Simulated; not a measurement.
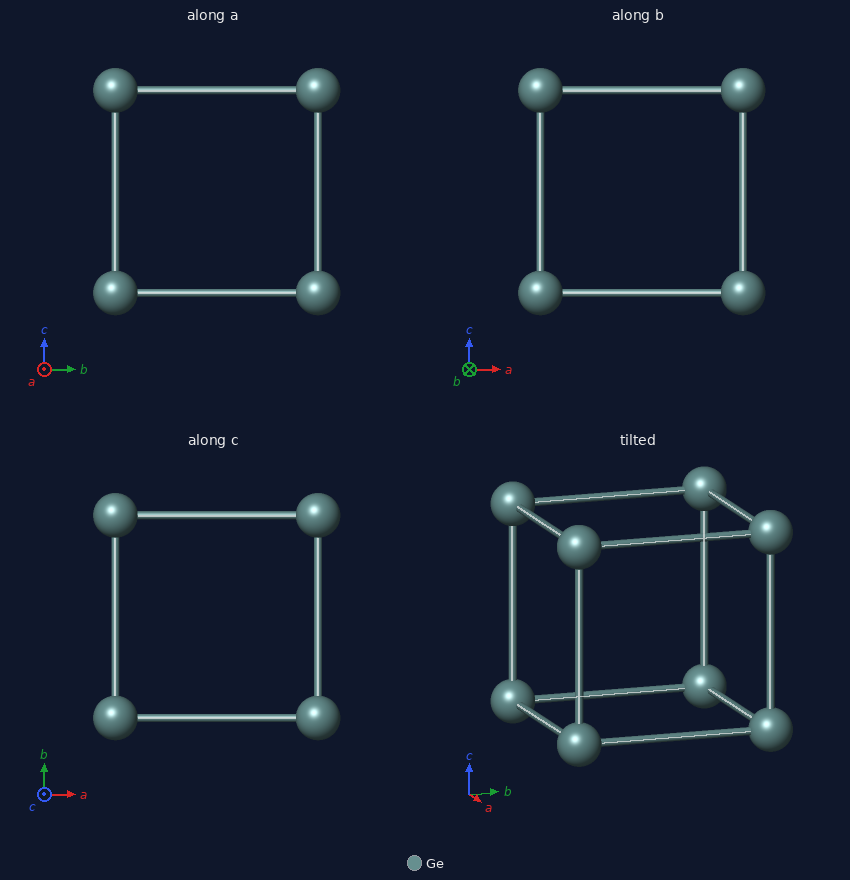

Figure: ball-and-stick view along the a axis, along the b axis, along the c axis and slightly off an axis. One conventional unit cell is framed, with atoms on its boundary repeated.

Lattice parameters: a = 2.7106 Å, b = 2.7106 Å, c = 2.7106 Å, α = 90.000°, β = 90.000°, γ = 90.000°.

**Write down what is shown as a CIF with its space group and independent sites.**

```cif
data_structure
_symmetry_space_group_name_H-M 'P m -3 m'
_symmetry_Int_Tables_number 221
_cell_length_a 2.7106
_cell_length_b 2.7106
_cell_length_c 2.7106
_cell_angle_alpha 90.000
_cell_angle_beta 90.000
_cell_angle_gamma 90.000
_cell_volume 19.92
loop_
_atom_site_label
_atom_site_type_symbol
_atom_site_symmetry_multiplicity
_atom_site_Wyckoff_symbol
_atom_site_fract_x
_atom_site_fract_y
_atom_site_fract_z
_atom_site_occupancy
Ge1 Ge 1 a 0.0000 0.0000 0.0000 1
```

The initial geometry was a random cell made by a generator, so it need not be a real form of the element. The geometry is the end of a relaxation with DFT PBE, scalar-relativistic, plane waves, PAW.

Timing: the PBE cell relaxation behind this took 23 s (wall time) on one thread of Arm Neoverse N1, with a peak memory of 0.35 GiB. Launch command: `dft run input.yaml --threads 1 --pin off --max-ram 2560MiB --backend cpu --events-out ev --progress --plain --runs-dir out`. The host was shared, so the time is rough. The program was a development build.
